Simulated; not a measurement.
# Geometry relaxation, with input and output: MoSe₂ (part 2 of 2)

MoSe₂ (6 atoms in the cell); DFT PBE+D3(BJ), scalar-relativistic, plane waves, PAW, no spin polarisation; cutoff 420 eV, 9×9×2 k-mesh, Gaussian smearing of 0.02 eV. The structure was built on a prototype by a generator; it need not be a known phase.

Geometry of the input (Å; fractional positions):
```
3.2782  0.0000  0.0000
-1.6391  2.8390  0.0000
0.0000  0.0000  12.7257
Mo 0.3333  0.6667  0.2500
Mo 0.6667  0.3333  0.7500
Se 0.3333  0.6667  0.6185
Se 0.6667  0.3333  0.1185
Se 0.3333  0.6667  0.8815
Se 0.6667  0.3333  0.3815
```

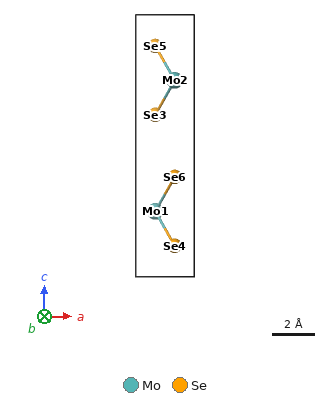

The geometry at step 3 of the log (ball-and-stick view of the cell of the calculation, along the b axis; atoms are numbered from 1 in the order of the input).

Output, continued
```
--- Per-component energies (eV) ---
  E_band       = -1592.735134
  E_kinetic    = 1360.816862
  E_local      = -11456.562375  (includes V_loc(G=0)·N_el)
  E_nonlocal   = -2095.727005
  E_hartree    = 5433.195246
  E_xc         = -786.640223
  E_vxc        = -854.658898  (∫ρ·V_xc dr)
  E_paw        = -14048.312311  (= ΣΔE_a)
  E_vpaw       = 587.008317  (= ΣTr[D̂ρ^β])
  E_aug_tail   = -0.002279  (compensation charges beyond the density's cutoff)
  E_ewald      = -10199.065860
  E_disp       = -2.875598  (pairwise vdW)
  E_smearing   = -0.000000  (= −TS)
  E_closure    = 0.000000  (closes the sum)
  Σ components = -31795.173543   (vs F -31795.173543, Δ=0.00e0)
--- Forces (eV/Å), atoms counted from 1 ---
  atom   1  Mo     0.00000000     0.00000000     0.00000000
  atom   2  Mo    -0.00000000     0.00000000    -0.00000000
  atom   3  Se    -0.00000000     0.00000000     0.00059004
  atom   4  Se     0.00000000    -0.00000000     0.00059004
  atom   5  Se    -0.00000000     0.00000000    -0.00059004
  atom   6  Se     0.00000000    -0.00000000    -0.00059004
  max |Σ_I F_I| component: 2.31e-18 eV/Å
--- Stress (GPa, compression-positive) ---
       -0.009279       0.000000      -0.000000
        0.000000      -0.009279       0.000000
       -0.000000       0.000000      -0.001715
  P = ⅓ Tr σ = -0.0068 GPa (-0.068 kbar)
--- Band table (eV; the first three rows and the last of 24) ---
  k-point 0: bands = ["-48.3484", "-48.3484", "-34.9624", "-34.9624", "-34.9624", "-34.9624", "-34.9621", "-34.9621", "-34.9620", "-34.9620", "-34.9272", "-34.9272", "-34.9268", "-34.9268", "-34.9263", "-34.9263", "-34.9259", "-34.9259", "-34.9135", "-34.9131", "-34.9115", "-34.9111", "-22.5158", "-22.5158", "-22.3139", "-22.3139", "-22.3139", "-22.3139", "-2.0907", "-1.7191", "-1.1830", "-0.6361", "6.2483", "7.5601", "9.2878", "10.3283", "10.3283", "10.3492", "10.3492", "11.3077", "11.3077", "11.3694", "11.3694", "11.6593", "12.1635", "12.8483", "15.3136", "15.3136", "15.4019", "15.4019", "15.4545", "15.4545", "15.7086", "15.7086", "18.2139", "18.7191"]
  k-point 1: bands = ["-48.3484", "-48.3484", "-34.9624", "-34.9624", "-34.9624", "-34.9624", "-34.9620", "-34.9620", "-34.9620", "-34.9620", "-34.9271", "-34.9271", "-34.9271", "-34.9271", "-34.9260", "-34.9260", "-34.9260", "-34.9260", "-34.9133", "-34.9133", "-34.9113", "-34.9113", "-22.5158", "-22.5158", "-22.3139", "-22.3139", "-22.3139", "-22.3139", "-1.9504", "-1.9504", "-0.8668", "-0.8668", "6.7593", "6.7593", "10.3385", "10.3385", "10.3385", "10.3385", "10.4283", "10.4283", "11.3386", "11.3386", "11.3386", "11.3386", "12.6851", "12.6851", "15.3306", "15.3306", "15.3306", "15.3306", "15.6082", "15.6082", "15.6082", "15.6082", "18.5060", "18.5060"]
  k-point 2: bands = ["-48.3454", "-48.3454", "-34.9623", "-34.9623", "-34.9621", "-34.9621", "-34.9619", "-34.9618", "-34.9615", "-34.9615", "-34.9273", "-34.9273", "-34.9269", "-34.9269", "-34.9266", "-34.9264", "-34.9262", "-34.9259", "-34.9132", "-34.9129", "-34.9112", "-34.9109", "-22.5087", "-22.5086", "-22.3468", "-22.3468", "-22.3214", "-22.3214", "-1.9159", "-1.5494", "-1.0749", "-0.5514", "6.4599", "7.7663", "9.1038", "9.8803", "9.9300", "10.4925", "10.5280", "10.6713", "11.0274", "11.1028", "11.3269", "11.7002", "12.2776", "12.5341", "14.9254", "14.9718", "15.0799", "15.1617", "15.1774", "15.4841", "15.5120", "15.6887", "19.0886", "19.5305"]
  k-point 23: bands = ["-48.3201", "-48.3201", "-34.9603", "-34.9603", "-34.9594", "-34.9594", "-34.9593", "-34.9593", "-34.9591", "-34.9591", "-34.9288", "-34.9288", "-34.9280", "-34.9280", "-34.9272", "-34.9272", "-34.9267", "-34.9267", "-34.9110", "-34.9110", "-34.9087", "-34.9087", "-22.5222", "-22.5222", "-22.4880", "-22.4880", "-22.4465", "-22.4465", "0.2199", "0.2199", "0.2800", "0.2800", "7.2797", "7.2797", "7.7508", "7.7508", "8.3879", "8.3879", "8.6486", "8.6486", "9.7029", "9.7029", "10.2175", "10.2175", "12.4142", "12.4142", "14.0221", "14.0221", "14.9023", "14.9023", "15.5573", "15.5573", "16.7699", "16.7699", "19.1590", "19.1590"]
--- Relaxed structure (3 steps of the walk, 2 accepted, 1 SCFs on fresh bases) ---
  F+E_penalty+E_count = -31795.17354251 eV   max|allowed force component| = 5.900e-4 eV/Å   (the final SCF, on the basis selected at the relaxed cell)
  cell:  # Å, volume = 118.4170 Å³
    - [3.2771618061392953, 2.8858269679119025e-11, 0.0]
    - [-1.6385809030946394, 2.838105376414294, 0.0]
    - [0.0, 0.0, 12.731732067874628]
  atoms:
    - { symbol: Mo, position: [0.3333333333333333, 0.6666666666666667, 0.25000000000000006] }
    - { symbol: Mo, position: [0.6666666666666666, 0.3333333333333333, 0.7500000000000002] }
    - { symbol: Se, position: [0.3333333333333333, 0.6666666666666667, 0.6185161651064895] }
    - { symbol: Se, position: [0.6666666666666666, 0.3333333333333333, 0.1185161651064895] }
    - { symbol: Se, position: [0.3333333333333333, 0.6666666666666667, 0.8814838348935108] }
    - { symbol: Se, position: [0.6666666666666666, 0.3333333333333333, 0.3814838348935105] }
```

Trajectory as extended XYZ (Å, eV, eV/Å), 4 frames, from step=1 to step=4
```
6
Lattice="3.2782 0.0000 0.0000 -1.6391 2.8390 0.0000 0.0000 0.0000 12.7257" Properties=species:S:1:pos:R:3:forces:R:3 step=1 energy=-31795.17352 pressure_GPa=-0.06
Mo    0.0000    1.8927    3.1814    0.0000   0.0000   0.0000
Mo    1.6391    0.9463    9.5443    0.0000   0.0000   0.0000
Se    0.0000    1.8927    7.8704    0.0000   0.0000   0.0049
Se    1.6391    0.9463    1.5076    0.0000   0.0000   0.0049
Se    0.0000    1.8927   11.2181    0.0000   0.0000  -0.0049
Se    1.6391    0.9463    4.8552    0.0000   0.0000  -0.0049
6
Lattice="3.2751 0.0000 0.0000 -1.6375 2.8363 0.0000 0.0000 0.0000 12.7376" Properties=species:S:1:pos:R:3:forces:R:3 step=2 energy=-31795.17350 pressure_GPa=0.08 accepted=F
Mo    0.0000    1.8909    3.1844    0.0000   0.0000   0.0000
Mo    1.6375    0.9454    9.5532    0.0000   0.0000   0.0000
Se    0.0000    1.8909    7.8783    0.0000   0.0000   0.0011
Se    1.6375    0.9454    1.5096    0.0000   0.0000   0.0011
Se    0.0000    1.8909   11.2280    0.0000   0.0000  -0.0011
Se    1.6375    0.9454    4.8592    0.0000   0.0000  -0.0011
6
Lattice="3.2772 0.0000 0.0000 -1.6386 2.8381 0.0000 0.0000 0.0000 12.7317" Properties=species:S:1:pos:R:3:forces:R:3 step=3 energy=-31795.17355 pressure_GPa=-0.01
Mo    0.0000    1.8921    3.1829    0.0000   0.0000   0.0000
Mo    1.6386    0.9460    9.5488    0.0000   0.0000   0.0000
Se    0.0000    1.8921    7.8748    0.0000   0.0000   0.0006
Se    1.6386    0.9460    1.5089    0.0000   0.0000   0.0006
Se    0.0000    1.8921   11.2228    0.0000   0.0000  -0.0006
Se    1.6386    0.9460    4.8570    0.0000   0.0000  -0.0006
6
Lattice="3.2772 0.0000 0.0000 -1.6386 2.8381 0.0000 0.0000 0.0000 12.7317" Properties=species:S:1:pos:R:3:forces:R:3 step=4 energy=-31795.17354 pressure_GPa=-0.01
Mo    0.0000    1.8921    3.1829    0.0000   0.0000   0.0000
Mo    1.6386    0.9460    9.5488    0.0000   0.0000   0.0000
Se    0.0000    1.8921    7.8748    0.0000   0.0000   0.0006
Se    1.6386    0.9460    1.5089    0.0000   0.0000   0.0006
Se    0.0000    1.8921   11.2228    0.0000   0.0000  -0.0006
Se    1.6386    0.9460    4.8570    0.0000   0.0000  -0.0006
```

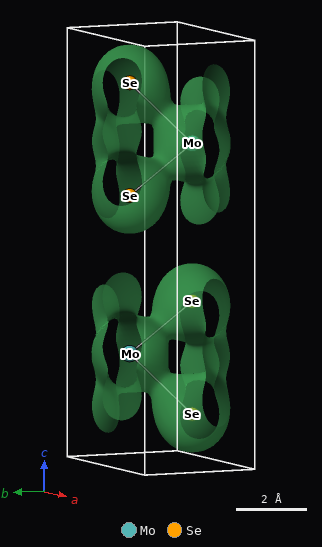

Isosurface of the valence charge density (pseudo) at 0.4 e/Å³ (green), seen at an oblique angle. Sticks mark near contacts. The outline is the cell set on symmetry axes. At this value the density is joined into sheets; it holds about 85 % of the electrons treated as valence (semicore included). On the grid the lowest density along these lines, outside the cores, is 0.53 e/Å³ (Mo–Se, 2.53 Å). In a PAW calculation such maps are meaningful between the atoms, not at the nuclei.

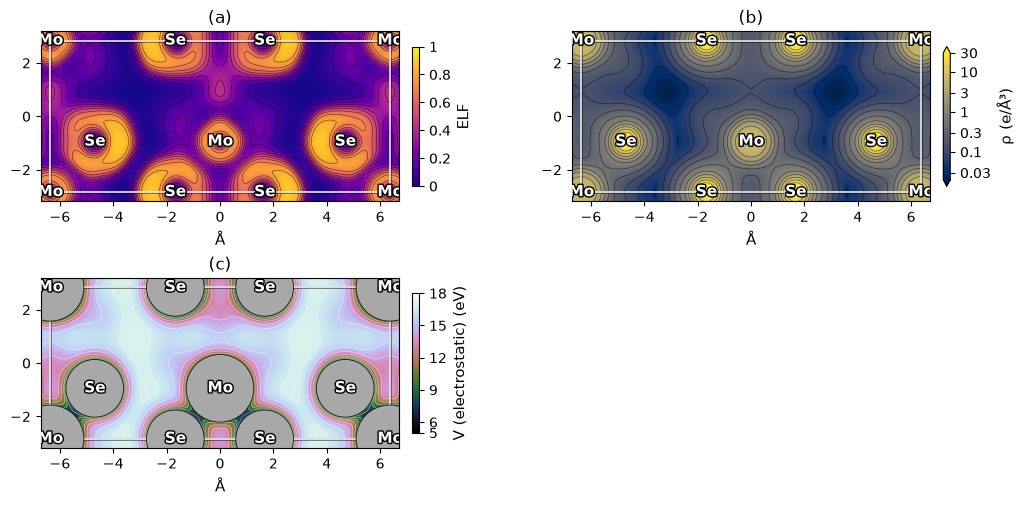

(a) ELF; (b) valence pseudo-density; (c) electrostatic potential (local pseudopotential plus Hartree) felt by an electron on the (110) plane of the conventional cell. Grey discs, where drawn, cover atomic cores. The section cuts through Mo and Se sites. Mo–Se (2.53 Å): the density is about 0.53 e/Å³ at the midpoint; the ELF is about 0.50 at the midpoint. Away from the nuclei the density in this plane falls to 0.02 e/Å³ at its lowest. The strong features right at Mo lie inside the PAW spheres (semicore, d or f shells) and say nothing about bonding. Outside the cores the potential energy rises away from the atoms and is highest about 2.4 Å from the nearest atoms; outside the discs it spans about 11 eV, and its zero is arbitrary.

Key numbers

- outcome: converged
- space group (tolerance 0.01 Å): P6₃/mmc (194)
- electrons treated: 92
- free energy: −31795.1735 eV
- Fermi energy: 13.273 eV
- gap on the k-point mesh: 0.85 eV
- pressure: −0.01 GPa
- final volume: 118.42 Å³
- largest force (length of the vector) at the end: 0.001 eV/Å
- final cell: a = 3.277 Å, b = 3.277 Å, c = 12.732 Å, α = 90.00°, β = 90.00°, γ = 120.00°
- wall time: 11 s (CPU time 40 s)
- peak memory: 0.55 GiB

Hardware used: 2 threads of Intel Xeon 6975P-C (Granite Rapids). The host was shared, and the program was a development build.
